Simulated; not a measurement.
# Cs on Co(0001): change of the work function

How does Cs on the fcc site change the work function of Co(0001) as the layer fills?

Calculated with an electronic-structure code; plane-wave DFT, PBE, built-in PAW.

## 1. Starting point

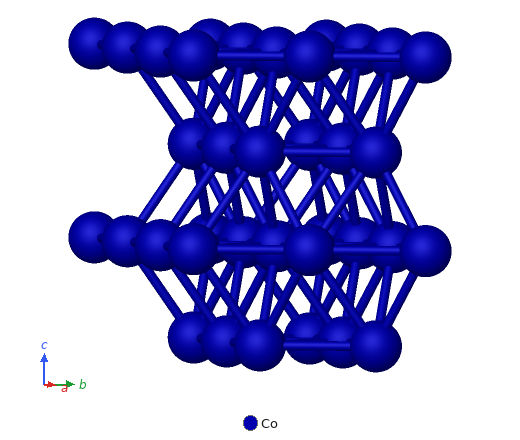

The starting structure, seen from the side, with the c axis up (cobalt blue). 3×2×1 cells are drawn. Some periodic images of atoms are drawn too.

The cell holds 4 atoms: 4 Co. Its edges and angles: a = 2.510 Å, b = 2.510 Å, c = 24.107 Å, α = 90.0°, β = 90.0°, γ = 60.0°. Vacuum lies along c.

## 2. The clean slab

The bare slab comes first, as the zero from which every change is counted. The two lowest layers are held at bulk places and the upper ones relax. The dipole correction removes the false field that a one-sided slab makes across the periodic vacuum, so each face gets a flat vacuum level of its own.

Contents of input.yaml:

```yaml
crystal:
  lattice:
    - [2.51, 0.0, 0.0]
    - [1.255, 2.1737237635, 0.0]
    - [0.0, 0.0, 24.10683]
  atoms:
    - { symbol: Co, position: [0.6666666667, 0.6666666667, 0.3733381784], spin: 1.7 }
    - { symbol: Co, position: [0.0, 0.0, 0.4577793928], spin: 1.7 }
    - { symbol: Co, position: [0.6666666667, 0.6666666667, 0.5422206072], spin: 1.7 }
    - { symbol: Co, position: [0.0, 0.0, 0.6266618216], spin: 1.7 }
magnetization:
  spin_polarized: true
kpoints:
  mp_grid: { grid: [12, 12, 1] }
hamiltonian:
  xc: pbe
scf:
  occupations: { method: fermi_dirac, width: 0.1 }
  convergence: { dr2_threshold: 1.0e-08 }
efield:
  axis: 3
  dipole_correction: true
  ramp_position: 0.97
  ramp_width: 0.06
relax:
  f_tol: 0.02
  max_steps: 60
  constraints: [{ sites: [0, 1] }]
output:
  write_potential: true
  write_density: true
  volumetric_format: npy
```

On the command line:

```
> dft run input.yaml --threads 4 --pin off --max-ram 16384MiB --backend cpu --events-out ev --progress --plain --runs-dir out
```

Numbers of over 12 decimals in the logs are rounded to 6 here.

Output:

```text
Engine: dft, aarch64-unknown-linux-gnu
Pseudopotentials: kind: paw
Pseudopotential: Co, paw, valence charge 17, recommended cutoff 420 eV (normal), Co.paw
Functional definition: PBE
  parameter kappa = 0.804
  parameter beta = 0.066725
  exchange = pbe_x(kappa = kappa, mu = beta*pi^2/3)
  correlation = pbe_c(beta = beta)
Crystal: 4 atoms, lattice volume = 131.528 Å³
Basis set: ecut = 420 eV, 2559 PW (Γ), exchange–correlation on 36×36×324 points (8 copies of the dense FFT grid, shifted against one another)
Bands: 45, of which v1, the nominal top of the filled ones, is band 34 counted from 1 (33 counted from 0)
Symmetry: 6 space group operations
k-points: 19 of 144 (time reversal used)
Non-local potential: Co, projectors of the file, l = 0: 3, l = 1: 2, l = 2: 3, l = 3: 1
PAW form: soft (Blöchl's): semilocal exchange-correlation on the pseudo side does not see the compensation charge
PAW one-centre angular grid: Co, 590 points (default); XC on 64 Gauss nodes
Initial density: superposition of atomic densities (neutral atoms: chi_scale 0, normalization atom)
Starting moments: Σ|m| = 6.8 μB on 4 of 4 sites
Initial wavefunctions: pseudopotential atomic-orbital guess
Functional: x = pbe(κ = 0.804, μ = 0.219515), c = pbe(β = 0.066725)
SCF iter   1: F=—  HF=-20501.283179 eV  |F-HF|=—  |Δ(HF+E_count)|=         —  Δρ=4.96e-2 (↑1.05e-2 ↓4.96e-2)  dr2=5.44e0  dr2_m=7.36e-1  M=6.870 μB ∫|m|=7.076 μB  β_m=1.00  ethr=3.10e-3  p=0.000 e·Å  D=5.04e-13 V/Å  ΔV_dip=-0.00 eV  dr2_dipole=6.91e-14  V_vac-E_F(+/−)=7.43/7.43 eV  ⟨swp⟩=11.6  Hψ=9064  notcnv=0  defer=12
Mixer restart at iter 1: flushing history
efield: sawtooth ramp at fractional position 0.9700 (set: `efield.ramp_position`, or a place that a band, a saddle search or an elastic batch's reference lends), width 0.0600; the density the first Hamiltonian is built on has a dipole p = 0.000 e·Å; the dipole correction subtracts the counter field D = 5.04e-13 V/Å, which shifts the + side's vacuum level by -0.00 eV against the − side's; the planar-averaged density in the ramp window peaks in size at 9.3e-6 e/Å³
preconditioner: auto → LDOS  [metal: Δε(μ)=0.017 eV  Ē_g=6.887 eV  σ=0.100 eV  W_gap=0.04  n_scr=18 (ndim 8)  ℏωp=19.4 eV  f_vac=0.597  D(μ)=4.76/eV (n_scr^D=18)]
spin=Collinear: LDOS preconditioning applied to the charge; magnetization (m = ρ↑ − ρ↓) channel mixes plain (no charge-response kernel on spin).
SCF iter   2: F=—  HF=-20500.677815 eV  |F-HF|=—  |Δ(HF+E_count)|=   6.05e-1  Δρ=1.21e-2 (↑1.21e-2 ↓7.84e-3)  dr2=4.83e-1  dr2_m=7.43e-2  M=6.898 μB ∫|m|=7.367 μB  β_m=0.34  ethr=3.10e-3  p=-0.000 e·Å  D=-2.46e-5 V/Å  ΔV_dip=0.00 eV  dr2_dipole=1.91e-7  V_vac-E_F(+/−)=6.53/6.53 eV  ⟨swp⟩=2.7  Hψ=3071  notcnv=0  defer=51
density mixer auto → msr1: a metal under ldos (density of states about μ 3.22 of a free-electron gas's, 18 screened modes)
SCF iter   3: F=—  HF=-20501.994777 eV  |F-HF|=—  |Δ(HF+E_count)|=    1.32e0  Δρ=4.76e-3 (↑4.76e-3 ↓4.65e-3)  dr2=9.37e-2  dr2_m=1.60e-2  M=6.919 μB ∫|m|=7.458 μB  β_m=0.48  ethr=7.10e-4  p=-0.000 e·Å  D=-4.93e-6 V/Å  ΔV_dip=0.00 eV  dr2_dipole=8.08e-8  V_vac-E_F(+/−)=5.92/5.92 eV  ⟨swp⟩=2.9  Hψ=2992  notcnv=0  defer=51
SCF iter   4: F=—  HF=-20502.978219 eV  |F-HF|=—  |Δ(HF+E_count)|=         —  Δρ=5.17e-3 (↑5.17e-3 ↓2.79e-3)  dr2=4.72e-2  dr2_m=7.71e-3  M=6.980 μB ∫|m|=7.615 μB  β_m=0.48  ethr=1.38e-4  p=0.000 e·Å  D=1.00e-6 V/Å  ΔV_dip=-0.00 eV  dr2_dipole=3.72e-8  V_vac-E_F(+/−)=5.27/5.27 eV  ⟨swp⟩=3.2  Hψ=3763  notcnv=0  defer=53
SCF iter   5: F=—  HF=-20503.130186 eV  |F-HF|=—  |Δ(HF+E_count)|=   1.52e-1  Δρ=2.48e-3 (↑1.51e-3 ↓2.48e-3)  dr2=1.24e-2  dr2_m=1.57e-3  M=6.908 μB ∫|m|=7.565 μB  β_m=0.64  ethr=6.94e-5  p=0.000 e·Å  D=1.27e-6 V/Å  ΔV_dip=-0.00 eV  dr2_dipole=5.37e-10  V_vac-E_F(+/−)=5.11/5.11 eV  ⟨swp⟩=2.2  Hψ=3111  notcnv=0  defer=53
SCF iter   6: F=—  HF=-20503.154936 eV  |F-HF|=—  |Δ(HF+E_count)|=   2.48e-2  Δρ=1.15e-3 (↑8.50e-4 ↓1.15e-3)  dr2=3.50e-3  dr2_m=1.52e-4  M=6.880 μB ∫|m|=7.545 μB  β_m=0.80  ethr=1.83e-5  p=0.000 e·Å  D=2.95e-6 V/Å  ΔV_dip=-0.00 eV  dr2_dipole=6.98e-9  V_vac-E_F(+/−)=5.04/5.04 eV  ⟨swp⟩=2.1  Hψ=2807  notcnv=0  defer=53
SCF iter   7: F=—  HF=-20503.158756 eV  |F-HF|=—  |Δ(HF+E_count)|=   3.82e-3  Δρ=5.96e-4 (↑5.02e-4 ↓5.96e-4)  dr2=1.26e-3  dr2_m=2.25e-5  M=6.862 μB ∫|m|=7.535 μB  β_m=0.70  ethr=5.15e-6  p=-0.000 e·Å  D=-6.61e-6 V/Å  ΔV_dip=0.00 eV  dr2_dipole=4.71e-8  V_vac-E_F(+/−)=5.00/5.00 eV  ⟨swp⟩=2.4  Hψ=3309  notcnv=0  defer=55
SCF iter   8: F=—  HF=-20503.158660 eV  |F-HF|=—  |Δ(HF+E_count)|=   9.67e-5  Δρ=1.88e-4 (↑1.88e-4 ↓1.66e-4)  dr2=7.45e-5  dr2_m=6.98e-6  M=6.861 μB ∫|m|=7.536 μB  β_m=0.70  ethr=1.85e-6  p=0.000 e·Å  D=1.90e-6 V/Å  ΔV_dip=-0.00 eV  dr2_dipole=1.38e-10  V_vac-E_F(+/−)=4.99/4.99 eV  ⟨swp⟩=2.4  Hψ=3092  notcnv=0  defer=56
SCF iter   9: F=—  HF=-20503.158672 eV  |F-HF|=—  |Δ(HF+E_count)|=   1.27e-5  Δρ=6.53e-5 (↑3.95e-5 ↓6.53e-5)  dr2=5.92e-6  dr2_m=2.71e-6  M=6.858 μB ∫|m|=7.537 μB  β_m=0.79  ethr=1.10e-7  p=-0.000 e·Å  D=-1.04e-6 V/Å  ΔV_dip=0.00 eV  dr2_dipole=6.55e-10  V_vac-E_F(+/−)=4.98/4.98 eV  ⟨swp⟩=2.6  Hψ=2918  notcnv=0  defer=56
SCF iter  10: F=—  HF=-20503.158675 eV  |F-HF|=—  |Δ(HF+E_count)|=   2.25e-6  Δρ=3.81e-5 (↑3.81e-5 ↓2.00e-5)  dr2=3.10e-6  dr2_m=1.73e-7  M=6.858 μB ∫|m|=7.537 μB  β_m=0.68  ethr=8.70e-9  p=0.000 e·Å  D=2.53e-6 V/Å  ΔV_dip=-0.00 eV  dr2_dipole=6.49e-9  V_vac-E_F(+/−)=4.98/4.98 eV  ⟨swp⟩=2.4  Hψ=2802  notcnv=0  defer=56
SCF iter  11: F=—  HF=-20503.158675 eV  |F-HF|=—  |Δ(HF+E_count)|=   4.99e-7  Δρ=1.15e-5 (↑6.30e-6 ↓1.15e-5)  dr2=2.56e-7  dr2_m=6.68e-8  M=6.857 μB ∫|m|=7.537 μB  β_m=0.59  ethr=4.56e-9  p=-0.000 e·Å  D=-2.92e-6 V/Å  ΔV_dip=0.00 eV  dr2_dipole=1.05e-8  V_vac-E_F(+/−)=4.98/4.98 eV  ⟨swp⟩=2.3  Hψ=2831  notcnv=0  defer=56
SCF iter  12: F=—  HF=-20503.158675 eV  |F-HF|=—  |Δ(HF+E_count)|=   9.93e-8  Δρ=6.32e-6 (↑3.05e-6 ↓6.32e-6)  dr2=3.02e-8  dr2_m=2.20e-8  M=6.857 μB ∫|m|=7.537 μB  β_m=0.79  ethr=3.77e-10  p=0.000 e·Å  D=3.20e-7 V/Å  ΔV_dip=-0.00 eV  dr2_dipole=3.26e-10  V_vac-E_F(+/−)=4.98/4.98 eV  ⟨swp⟩=2.3  Hψ=2600  notcnv=0  defer=56
SCF iter  13: F=—  HF=-20503.158675 eV  |F-HF|=—  |Δ(HF+E_count)|=   8.20e-8  Δρ=3.67e-6 (↑3.67e-6 ↓3.22e-6)  dr2=5.57e-8  dr2_m=3.60e-9  M=6.857 μB ∫|m|=7.538 μB  β_m=0.63  ethr=4.44e-11  p=-0.000 e·Å  D=-2.65e-6 V/Å  ΔV_dip=0.00 eV  dr2_dipole=1.06e-8  V_vac-E_F(+/−)=4.98/4.98 eV  ⟨swp⟩=3.1  Hψ=3575  notcnv=0  defer=56
[...]
preconditioner: auto → LDOS  [metal: Δε(μ)=0.011 eV  Ē_g=6.720 eV  σ=0.100 eV  W_gap=0.03  n_scr=12 (ndim 8)  ℏωp=19.4 eV  f_vac=0.612  D(μ)=3.74/eV (n_scr^D=16)]
spin=Collinear: LDOS preconditioning applied to the charge; magnetization (m = ρ↑ − ρ↓) channel mixes plain (no charge-response kernel on spin).
SCF iter   2: F=—  HF=-20503.182460 eV  |F-HF|=—  |Δ(HF+E_count)|=   6.54e-5  Δρ=1.31e-4 (↑1.31e-4 ↓1.26e-4)  dr2=3.27e-4  dr2_m=1.50e-6  M=6.834 μB ∫|m|=7.500 μB  β_m=0.31  ethr=1.53e-6  p=0.002 e·Å  D=2.56e-3 V/Å  ΔV_dip=-0.06 eV  dr2_dipole=1.26e-4  V_vac-E_F(+/−)=4.93/4.99 eV  ⟨swp⟩=2.1  Hψ=2531  notcnv=0  defer=64
density mixer auto → msr1: a metal under ldos (density of states about μ 2.82 of a free-electron gas's, 18 screened modes)
SCF iter   3: F=—  HF=-20503.182459 eV  |F-HF|=—  |Δ(HF+E_count)|=   8.64e-7  Δρ=1.32e-4 (↑1.32e-4 ↓6.95e-5)  dr2=8.49e-5  dr2_m=6.29e-6  M=6.834 μB ∫|m|=7.500 μB  β_m=0.44  ethr=4.81e-7  p=0.002 e·Å  D=2.44e-3 V/Å  ΔV_dip=-0.06 eV  dr2_dipole=2.77e-5  V_vac-E_F(+/−)=4.93/4.99 eV  ⟨swp⟩=1.6  Hψ=1860  notcnv=0  defer=64
SCF iter   4: F=—  HF=-20503.182475 eV  |F-HF|=—  |Δ(HF+E_count)|=   1.58e-5  Δρ=6.00e-5 (↑5.17e-5 ↓6.00e-5)  dr2=2.34e-5  dr2_m=2.73e-6  M=6.835 μB ∫|m|=7.501 μB  β_m=0.50  ethr=1.25e-7  p=0.002 e·Å  D=2.49e-3 V/Å  ΔV_dip=-0.06 eV  dr2_dipole=6.53e-6  V_vac-E_F(+/−)=4.93/4.99 eV  ⟨swp⟩=1.8  Hψ=2028  notcnv=0  defer=64
SCF iter   5: F=—  HF=-20503.182484 eV  |F-HF|=—  |Δ(HF+E_count)|=   8.94e-6  Δρ=5.34e-5 (↑5.34e-5 ↓3.33e-5)  dr2=7.93e-7  dr2_m=2.13e-6  M=6.836 μB ∫|m|=7.501 μB  β_m=0.64  ethr=3.44e-8  p=0.002 e·Å  D=2.54e-3 V/Å  ΔV_dip=-0.06 eV  dr2_dipole=1.53e-7  V_vac-E_F(+/−)=4.93/4.99 eV  ⟨swp⟩=2.0  Hψ=2380  notcnv=0  defer=64
SCF iter   6: F=—  HF=-20503.182487 eV  |F-HF|=—  |Δ(HF+E_count)|=   3.70e-6  Δρ=2.43e-5 (↑2.43e-5 ↓7.21e-6)  dr2=7.27e-7  dr2_m=1.91e-7  M=6.836 μB ∫|m|=7.502 μB  β_m=0.65  ethr=1.17e-9  p=0.002 e·Å  D=2.57e-3 V/Å  ΔV_dip=-0.06 eV  dr2_dipole=2.86e-8  V_vac-E_F(+/−)=4.93/4.99 eV  ⟨swp⟩=3.0  Hψ=3471  notcnv=0  defer=64
SCF iter   7: F=—  HF=-20503.182487 eV  |F-HF|=—  |Δ(HF+E_count)|=   1.19e-7  Δρ=9.49e-6 (↑8.56e-6 ↓9.49e-6)  dr2=4.08e-7  dr2_m=2.71e-8  M=6.836 μB ∫|m|=7.502 μB  β_m=0.57  ethr=1.07e-9  p=0.002 e·Å  D=2.57e-3 V/Å  ΔV_dip=-0.06 eV  dr2_dipole=7.01e-8  V_vac-E_F(+/−)=4.93/4.99 eV  ⟨swp⟩=2.0  Hψ=2982  notcnv=0  defer=64
SCF iter   8: F=—  HF=-20503.182487 eV  |F-HF|=—  |Δ(HF+E_count)|=   3.91e-8  Δρ=3.66e-6 (↑3.66e-6 ↓2.36e-6)  dr2=1.56e-8  dr2_m=9.75e-9  M=6.836 μB ∫|m|=7.502 μB  β_m=0.70  ethr=6.00e-10  p=0.002 e·Å  D=2.57e-3 V/Å  ΔV_dip=-0.06 eV  dr2_dipole=9.30e-10  V_vac-E_F(+/−)=4.93/4.99 eV  ⟨swp⟩=2.4  Hψ=2856  notcnv=0  defer=64
SCF iter   9: F=—  HF=-20503.182487 eV  |F-HF|=—  |Δ(HF+E_count)|=   4.03e-8  Δρ=1.38e-6 (↑1.31e-6 ↓1.38e-6)  dr2=4.04e-9  dr2_m=1.04e-9  M=6.836 μB ∫|m|=7.502 μB  β_m=0.65  ethr=2.30e-11  p=0.002 e·Å  D=2.57e-3 V/Å  ΔV_dip=-0.06 eV  dr2_dipole=1.27e-10  V_vac-E_F(+/−)=4.93/4.99 eV  ⟨swp⟩=2.8  Hψ=3042  notcnv=0  defer=64
SCF iter  10: F=—  HF=-20503.182487 eV  |F-HF|=—  |Δ(HF+E_count)|=   7.22e-9  Δρ=1.37e-6 (↑8.82e-7 ↓1.37e-6)  dr2=1.39e-8  dr2_m=3.69e-10  M=6.836 μB ∫|m|=7.502 μB  β_m=0.67  ethr=5.94e-12  p=0.002 e·Å  D=2.57e-3 V/Å  ΔV_dip=-0.06 eV  dr2_dipole=4.02e-9  V_vac-E_F(+/−)=4.93/4.99 eV  ⟨swp⟩=2.8  Hψ=3515  notcnv=0  defer=64
SCF iter  11: F=-20503.182487 eV  HF=-20503.182487 eV  |F-HF|=5.18e-9  |Δ(HF+E_count)|=   2.51e-9  Δρ=8.80e-7 (↑3.13e-7 ↓8.80e-7)  dr2=4.60e-9  dr2_m=2.09e-10  M=6.836 μB ∫|m|=7.502 μB  ethr=5.94e-12  p=0.002 e·Å  D=2.57e-3 V/Å  ΔV_dip=-0.06 eV  dr2_dipole=1.32e-9  V_vac-E_F(+/−)=4.93/4.99 eV  ⟨swp⟩=7.0  Hψ=9563  notcnv=0
SCF 4 converged in 11 iterations: F = -20503.182487 eV  dr2 = 4.60e-9
relax step   4: F+E_penalty+E_count = -20503.18248727 eV  Δ(F+E_penalty+E_count) = -2.578e-4 eV  max|allowed force component| = 6.602e-3 eV/Å  Δτ_max = 0.0084 Å  (11 SCF iters, accepted)
NSCF: frozen V_eff on 19 k-points
the band table was solved once a step of the walk had ended and its energy, with any forces and stress, was formed, with the checks that follow a solve (9233 applications of the Hamiltonian). They found nothing against the state; the energy, forces and stress were not computed again (output.eigenvalues in the input reference)
WARN: The output density's exchange-correlation potential varies sharply where the density is thin. Do not read a vacuum level from v_tot or v_xc, or from such a field of the output density. On a cell that repeats whose density bears no net charge and no dipole along the vacuum's axis use v_es (v_loc + v_h of the components); under efield.dipole_correction with no amplitude use v_es + v_field, which holds any externa [...]
SCF converged after 11 iterations
Magnetization: 6.8365 μB (37.4182 up, 30.5818 down)
Absolute magnetization: 7.5041 μB (∫|ρ↑−ρ↓|, with the PAW one-centre terms)
Spin contamination: 0.1418 ħ² per cell (⟨S²⟩ above its minimum at these occupations)
Per-site moments (μB) at R_I (Å): [(1.819632, 1.030734), (1.757752, 1.030734), (1.742027, 1.000660), (1.792708, 1.000660)]
Free energy (F): -20503.182487 eV
Harris-Foulkes:  -20503.182487 eV  (|F-HF|=5.18e-9)
Internal energy: -20503.052780 eV  (E = F + TS)
E sigma→0 (E₀):  -20503.117634 eV
Entropy (-TS):   -0.129707 eV (-32.427 meV/atom)
Fermi energy:    2.954768 eV
Dipole field:    D = 0.002626 V/Å  (p = 0.001909 e·Å, saw-weighted, corrected)
Work function:   Φ+ = 4.9253 eV   Φ− = 4.9886 eV
Levels:          The Fermi level and band energies are counted from a zero that moves with the ramp; work functions are not
--- Per-component energies (eV) ---
  E_band       = -2041.790011
  E_kinetic    = 1808.861082
  E_local      = -151342.607085  (includes V_loc(G=0)·N_el)
  E_nonlocal   = 1821.381808
  E_hartree    = 74222.730396
  E_xc         = -632.279232
  E_vxc        = -815.577330  (∫ρ·V_xc dr)
  E_paw        = -6063.646017  (= ΣΔE_a)
  E_vpaw       = -1959.317964  (= ΣTr[D̂ρ^β])
  E_aug_tail   = 0.000301  (compensation charges beyond the density's cutoff)
  E_efield     = 0.000003  (sawtooth field / dipole correction)
  E_vefield    = 0.003157  (∫n·V_field dr)
  E_ewald      = 59682.505964
  E_smearing   = -0.129707  (= −TS)
  E_closure    = -0.000000  (closes the sum)
  Σ components = -20503.182487   (vs F -20503.182487, Δ=0.00e0)
--- Forces (eV/Å), atoms counted from 1 ---
  atom   1  Co     0.00000000     0.00000000     0.50233302
  atom   2  Co    -0.00000000     0.00000000    -0.49982607
  atom   3  Co     0.00000000    -0.00000000     0.00407533
  atom   4  Co    -0.00000000    -0.00000000    -0.00660206
  max |Σ_I F_I| component: 1.98e-5 eV/Å
--- Band table (eV; the first three rows and the last of 38) ---
  k-point 0 ↑: bands = [... 30 lower, 0.6027, 1.1317, 1.1317, 1.5257, 1.5257, 1.8851, 1.8851, 2.0257, ... 7 higher]
  k-point 1 ↑: bands = [... 30 lower, 0.6932, 1.0395, 1.1017, 1.3850, 1.5039, 1.5354, 1.7908, 1.8846, ... 7 higher]
  k-point 2 ↑: bands = [... 30 lower, 0.8036, 0.9408, 1.0332, 1.1441, 1.4384, 1.4726, 1.8810, 2.0831, ... 7 higher]
  k-point 18 ↓: bands = [... 30 lower, 3.1142, 3.7214, 3.7507, 3.8049, 3.9140, 3.9574, 8.5075, 8.8942, ... 7 higher]
--- Relaxed structure (4 steps of the walk, 4 accepted, 0 SCFs on fresh bases) ---
  F+E_penalty+E_count = -20503.18248727 eV   max|allowed force component| = 6.602e-3 eV/Å
  atoms:
    - { symbol: Co, position: [0.666667, 0.666667, 0.373338] }
    - { symbol: Co, position: [0.0, 0.0, 0.4577793928] }
    - { symbol: Co, position: [0.666667, 0.666667, 0.542627] }
    - { symbol: Co, position: [-4.105840236310963e-18, 0, 0.623327] }
```

It took 35 s on 4 threads of Arm Neoverse V1, shared host; peak memory 0.59 GiB.

Relaxation path:

```
step  energy less that of the first step (eV)  largest force component (eV/Å)
   1                                   0.0000                          0.4887
   2                                  -0.0156                          0.3161
   3                                  -0.0236                          0.0611
   4                                  -0.0238                          0.0066
```

Forces are held to the 6 operations that the run works with; a distortion that breaks them can't arise in this run.

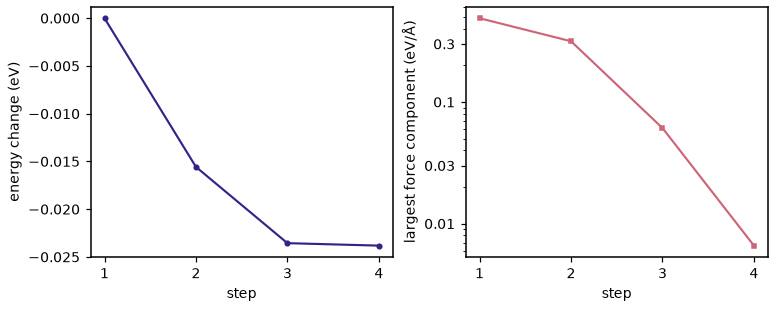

Energy and largest force along the relaxation.

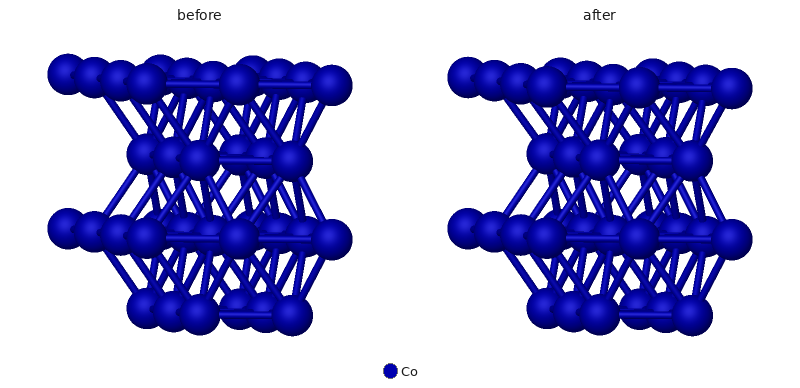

Before and after, at one scale.

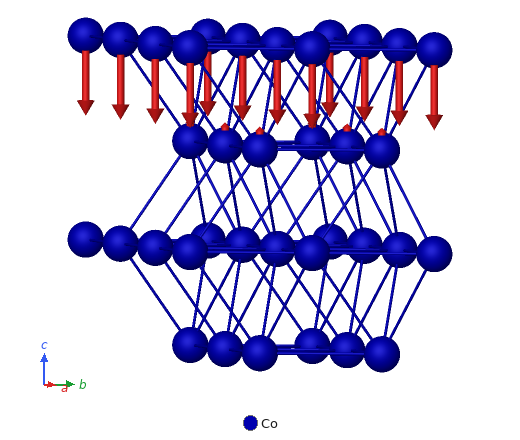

Displacements in the relaxation, exaggerated; the longest in the cell stands for 0.08 Å. 3×2×1 cells are drawn. Some periodic images of atoms are drawn too.

The atoms that moved most (Å):

| atom | dx | dy | dz | length |
| --- | --- | --- | --- | --- |
| Co4 | 0.000 | 0.000 | -0.080 | 0.080 |
| Co3 | 0.000 | 0.000 | 0.010 | 0.010 |

This step gave:

```yaml
energy_at_zero_smearing: -20503.1176 eV
total_moment: 6.836 μB
site_moments: 1.820, 1.758, 1.742, 1.793 μB
work_function_upper_face: 4.925 eV
work_function_lower_face: 4.989 eV
dipole_along_the_normal: 0.001909 e·Å
step_between_the_vacuum_levels: -0.06331 eV
```

Running mean over 2.03561 Å of the planar mean; the ramp of the sawtooth is left out. The electron's electrostatic potential energy less the Fermi level by z:

```csv
z (Å),electron's electrostatic potential energy less the Fermi level (eV)
3,4.99
4,4.99
5,4.98
6,4.92
7,4.21
8,-3.46
9,-10.3
10,-10.5
11,-10.6
12,-10.5
13,-10.6
14,-11.5
15,-10.4
16,-3.80
17,4.09
18,4.86
19,4.92
20,4.93
21,4.93
```

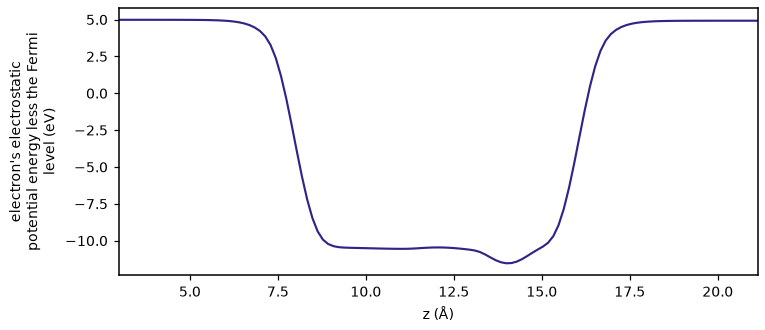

Electron's electrostatic potential energy less the Fermi level against z.

Site moment by atom:

| atom | site moment (μB) |
| --- | --- |
| Co1 | 1.82 |
| Co2 | 1.76 |
| Co3 | 1.74 |
| Co4 | 1.79 |

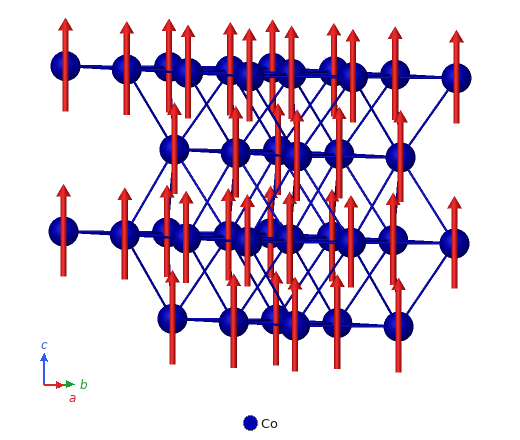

Site moment as arrows, the longest 1.82 μB. Up and down stand for the sign. Arrows give size and sign along the axis of quantisation, drawn up and down the page. 3×2×1 cells are drawn. Some periodic images of atoms are drawn too.

The relaxation took 4 steps and lowered the energy by 0.024 eV; the largest force on the free atoms ends at 0.0066 eV/Å.

The work function of the upper face is 4.93 eV.

(Continued in part 2 of 4.)

[Logs are printed without paths, hosts, clocks, repeated set-up lines and the standing remarks that a program may print on its own settings, such as how far it seeks lower states.]

[Hosts, paths, dates, database ids (printed as entryN), source tags and the programs' standing remarks are cut or masked in the printed files.]

[Maps of the electrostatic potential energy from the program leave out the sawtooth potential of an applied field or a dipole correction, so their vacuum need not be flat; planar profiles and work functions include it.]
